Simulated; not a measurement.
**Band-structure calculation, with input and output: GaP (part 2 of 2)**

GaP (P6₃mc, 4 atoms in the cell); DFT, r2SCAN with spin-orbit coupling, plane waves, PAW; cutoff 500 eV, 12×12×4 k-mesh, Fermi–Dirac smearing of 0.02 eV. The structure was built on a prototype by a generator. The geometry comes from this level: r2SCAN (a point of a series of strains). It belongs to a series of runs on one base structure; here: uniaxial_z strain -3.0%.

Geometry of the input (Å; fractional positions):
```
3.8421  0.0000  0.0000
-1.9211  3.3274  0.0000
0.0000  0.0000  6.1469
Ga 0.3333  0.6667  -0.0015
Ga 0.6667  0.3333  0.4985
P  0.3333  0.6667  0.3765
P  0.6667  0.3333  0.8765
```

File rho_z.tsv, continued:
```
1.502570	1.664565e-1	0.000000e0	0.000000e0	0.000000e0	0.000000e0
1.639167	1.935771e-1	0.000000e0	0.000000e0	0.000000e0	0.000000e0
1.775765	2.192801e-1	0.000000e0	0.000000e0	0.000000e0	0.000000e0
1.912362	2.415959e-1	0.000000e0	0.000000e0	0.000000e0	0.000000e0
2.048959	2.644206e-1	0.000000e0	0.000000e0	0.000000e0	0.000000e0
2.185556	2.949102e-1	0.000000e0	0.000000e0	0.000000e0	0.000000e0
2.322154	3.382642e-1	0.000000e0	0.000000e0	0.000000e0	0.000000e0
2.458751	4.029434e-1	0.000000e0	0.000000e0	0.000000e0	0.000000e0
2.595348	5.238085e-1	0.000000e0	0.000000e0	0.000000e0	0.000000e0
2.731946	7.749990e-1	0.000000e0	0.000000e0	0.000000e0	0.000000e0
2.868543	1.173321e0	0.000000e0	0.000000e0	0.000000e0	0.000000e0
3.005140	1.497015e0	0.000000e0	0.000000e0	0.000000e0	0.000000e0
3.141737	1.426375e0	0.000000e0	0.000000e0	0.000000e0	0.000000e0
3.278335	1.001258e0	0.000000e0	0.000000e0	0.000000e0	0.000000e0
3.414932	5.668158e-1	0.000000e0	0.000000e0	0.000000e0	0.000000e0
3.551529	3.116010e-1	0.000000e0	0.000000e0	0.000000e0	0.000000e0
3.688126	1.968471e-1	0.000000e0	0.000000e0	0.000000e0	0.000000e0
3.824724	1.462947e-1	0.000000e0	0.000000e0	0.000000e0	0.000000e0
3.961321	1.235625e-1	0.000000e0	0.000000e0	0.000000e0	0.000000e0
4.097918	1.165507e-1	0.000000e0	0.000000e0	0.000000e0	0.000000e0
4.234516	1.204978e-1	0.000000e0	0.000000e0	0.000000e0	0.000000e0
4.371113	1.332955e-1	0.000000e0	0.000000e0	0.000000e0	0.000000e0
4.507710	1.538924e-1	0.000000e0	0.000000e0	0.000000e0	0.000000e0
4.644307	1.798979e-1	0.000000e0	0.000000e0	0.000000e0	0.000000e0
4.780905	2.068536e-1	0.000000e0	0.000000e0	0.000000e0	0.000000e0
4.917502	2.307569e-1	0.000000e0	0.000000e0	0.000000e0	0.000000e0
5.054099	2.524992e-1	0.000000e0	0.000000e0	0.000000e0	0.000000e0
5.190697	2.783135e-1	0.000000e0	0.000000e0	0.000000e0	0.000000e0
5.327294	3.147118e-1	0.000000e0	0.000000e0	0.000000e0	0.000000e0
5.463891	3.667508e-1	0.000000e0	0.000000e0	0.000000e0	0.000000e0
5.600488	4.523437e-1	0.000000e0	0.000000e0	0.000000e0	0.000000e0
5.737086	6.283846e-1	0.000000e0	0.000000e0	0.000000e0	0.000000e0
5.873683	9.628416e-1	0.000000e0	0.000000e0	0.000000e0	0.000000e0
6.010280	1.367824e0	0.000000e0	0.000000e0	0.000000e0	0.000000e0
```

File v_z.tsv:
```
# z_ang	v_es[eV]	v_tot[eV]	b_x[eV]	b_y[eV]	b_z[eV]
# format = dft-planar-average/11
# xc	r2scan
# density_cutoff_ev	2000
# datasets	Ga=:simpson_from_first_knot:soft:shift=0	P=:simpson_from_first_knot:soft:shift=0
# lattice	3.842114178	0.000000000	0.000000000
# lattice	-1.921057089	3.327368483	0.000000000
# lattice	0.000000000	0.000000000	6.146877480
# sites	4
# site	31	-0.000000000	2.218245655	-0.009481018
# site	31	1.921057089	1.109122828	3.063957722
# site	15	-0.000000000	2.218245655	2.314560073
# site	15	1.921057089	1.109122828	5.387998814
0.000000	1.430766e0	-1.056776e1	0.000000e0	0.000000e0	0.000000e0
0.136597	2.585051e0	-8.770805e0	0.000000e0	0.000000e0	0.000000e0
0.273195	3.558476e0	-7.080118e0	0.000000e0	0.000000e0	0.000000e0
0.409792	4.560037e0	-5.221618e0	0.000000e0	0.000000e0	0.000000e0
0.546389	5.674720e0	-3.151057e0	0.000000e0	0.000000e0	0.000000e0
0.682986	6.923048e0	-1.115323e0	0.000000e0	0.000000e0	0.000000e0
0.819584	8.176564e0	6.039964e-1	0.000000e0	0.000000e0	0.000000e0
0.956181	9.145455e0	1.609346e0	0.000000e0	0.000000e0	0.000000e0
1.092778	9.638050e0	2.127178e0	0.000000e0	0.000000e0	0.000000e0
1.229375	9.698161e0	2.124625e0	0.000000e0	0.000000e0	0.000000e0
1.365973	9.341981e0	1.372733e0	0.000000e0	0.000000e0	0.000000e0
1.502570	8.463532e0	1.475002e-1	0.000000e0	0.000000e0	0.000000e0
1.639167	6.910272e0	-1.994914e0	0.000000e0	0.000000e0	0.000000e0
1.775765	4.795843e0	-4.665519e0	0.000000e0	0.000000e0	0.000000e0
1.912362	2.491756e0	-7.589535e0	0.000000e0	0.000000e0	0.000000e0
2.048959	3.739986e-1	-1.033992e1	0.000000e0	0.000000e0	0.000000e0
2.185556	-1.423122e0	-1.277227e1	0.000000e0	0.000000e0	0.000000e0
2.322154	-2.778411e0	-1.469574e1	0.000000e0	0.000000e0	0.000000e0
2.458751	-3.438233e0	-1.574246e1	0.000000e0	0.000000e0	0.000000e0
2.595348	-3.252495e0	-1.572911e1	0.000000e0	0.000000e0	0.000000e0
2.731946	-2.290166e0	-1.488269e1	0.000000e0	0.000000e0	0.000000e0
2.868543	-8.256753e-1	-1.333467e1	0.000000e0	0.000000e0	0.000000e0
3.005140	7.325703e-1	-1.151859e1	0.000000e0	0.000000e0	0.000000e0
3.141737	2.045424e0	-9.639885e0	0.000000e0	0.000000e0	0.000000e0
3.278335	3.078330e0	-7.935344e0	0.000000e0	0.000000e0	0.000000e0
3.414932	4.048603e0	-6.177736e0	0.000000e0	0.000000e0	0.000000e0
3.551529	5.099922e0	-4.206568e0	0.000000e0	0.000000e0	0.000000e0
3.688126	6.285601e0	-2.106566e0	0.000000e0	0.000000e0	0.000000e0
3.824724	7.564933e0	-1.963350e-1	0.000000e0	0.000000e0	0.000000e0
3.961321	8.715504e0	1.209484e0	0.000000e0	0.000000e0	0.000000e0
4.097918	9.451057e0	1.893744e0	0.000000e0	0.000000e0	0.000000e0
4.234516	9.718497e0	2.239606e0	0.000000e0	0.000000e0	0.000000e0
4.371113	9.575351e0	1.800594e0	0.000000e0	0.000000e0	0.000000e0
4.507710	8.980080e0	8.563638e-1	0.000000e0	0.000000e0	0.000000e0
4.644307	7.772699e0	-8.215212e-1	0.000000e0	0.000000e0	0.000000e0
4.780905	5.903471e0	-3.285719e0	0.000000e0	0.000000e0	0.000000e0
4.917502	3.640176e0	-6.120330e0	0.000000e0	0.000000e0	0.000000e0
5.054099	1.395450e0	-9.003515e0	0.000000e0	0.000000e0	0.000000e0
5.190697	-5.675642e-1	-1.160186e1	0.000000e0	0.000000e0	0.000000e0
5.327294	-2.171395e0	-1.381654e1	0.000000e0	0.000000e0	0.000000e0
5.463891	-3.209378e0	-1.535579e1	0.000000e0	0.000000e0	0.000000e0
5.600488	-3.452031e0	-1.585141e1	0.000000e0	0.000000e0	0.000000e0
5.737086	-2.855615e0	-1.540798e1	0.000000e0	0.000000e0	0.000000e0
5.873683	-1.596682e0	-1.416880e1	0.000000e0	0.000000e0	0.000000e0
6.010280	-3.223962e-2	-1.244528e1	0.000000e0	0.000000e0	0.000000e0
```

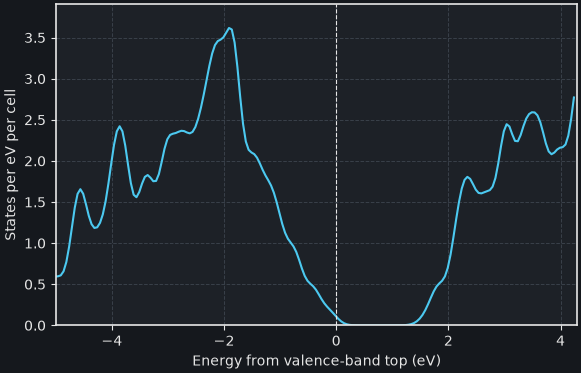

Fig. 1: Density of states (the curve is built from the levels of the k mesh with Gaussians 0.3 eV wide, which also blur the band edges), with energies from the valence-band top. There is a gap of 1.47 eV on the k-point mesh. Small ripples come from the finite k-point mesh.

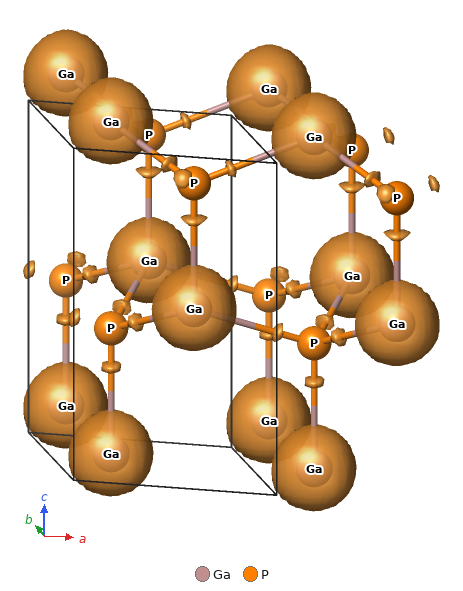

Fig. 2: Isosurface of the valence electron density at 0.8 e/Å³ (orange), seen slightly off an axis. Sticks mark near contacts. The outline is the cell set on symmetry axes. At this value the density breaks into separate islands; it holds about 50 % of the electrons treated as valence (semicore included). It is pinched off along the Ga–P (2.32 Å) contacts. On the grid the lowest density along these lines, outside the cores, is 0.53 e/Å³ (Ga–P, 2.32 Å). The plotted fields are those of the smooth pseudo-waves, so they aren't physical inside the PAW spheres.

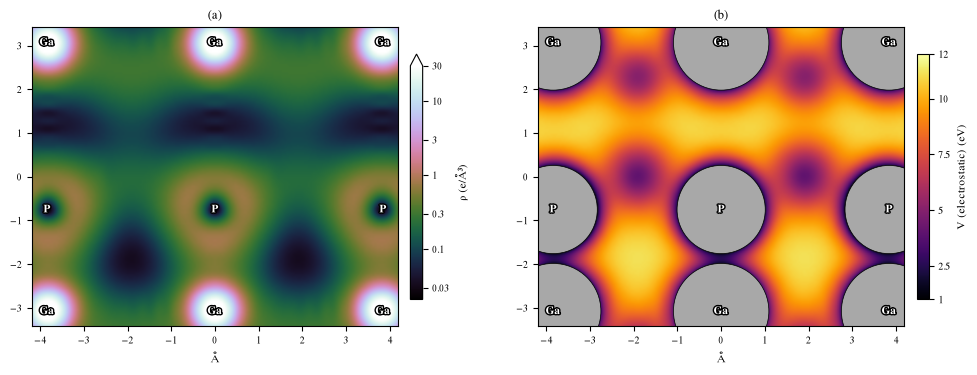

Fig. 3: (a) valence electron density; (b) electrostatic potential energy of an electron on the (010) plane of the conventional cell. Grey discs, where drawn, cover atomic cores. Ga–P (2.32 Å): the density is about 0.59 e/Å³ at the midpoint. Away from the nuclei the density in this plane falls to 0.03 e/Å³ at its lowest. Outside the cores the potential energy rises away from the atoms and is highest about 2.2 Å from the nearest atoms; outside the discs it spans about 10 eV, and its zero is arbitrary.

Summary:

```tsv
quantity	value
outcome	converged
space group (tolerance 0.01 Å)	P6₃mc (186)
electrons treated	36
free energy	−9095.4540 eV
Fermi energy	8.109 eV
gap on the k-point mesh	1.47 eV
net moment of the cell	0.00 μB
integrated absolute moment	0.00 μB
pressure	2.93 GPa
largest force (length of the vector)	0.004 eV/Å
wall time	23 s (CPU time 10 s)
peak memory	1.4 GiB
```

Hardware used: one NVIDIA H100 GPU, with 2 threads of AMD EPYC 7R13 (Zen 3). The host was shared, and the program was a development build.
